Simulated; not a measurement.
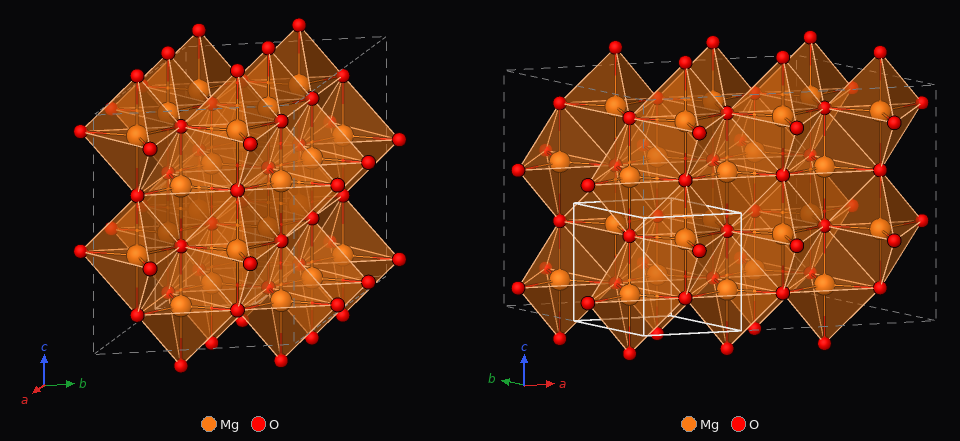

Polyhedra are drawn about Mg (bonds: Mg–O below 2.3 Å); other atoms are plain spheres. Two views of the same piece.

MgO (space group P6_3/mmc, No. 194). Coordinates: coordinates from a relaxation with DFT, LDA, plane waves, PAW; the starting structure was generated, so it need not be a known form of this composition.

Question: What figure surrounds each Mg atom, and what does it share with the other drawn polyhedra?

Answer: Mg: MgO5 trigonal bipyramid, sharing corners with eight neighbours and edges with six neighbours.

Question: How do these polyhedra hang together as a whole?

Answer: They form a three-dimensional framework of corner- and edge-sharing trigonal bipyramids.

Time and hardware: the LDA relaxation behind this (4 atoms in its input) needed 21 s (wall time) on 2 threads (processor not recorded). The program was a development build.
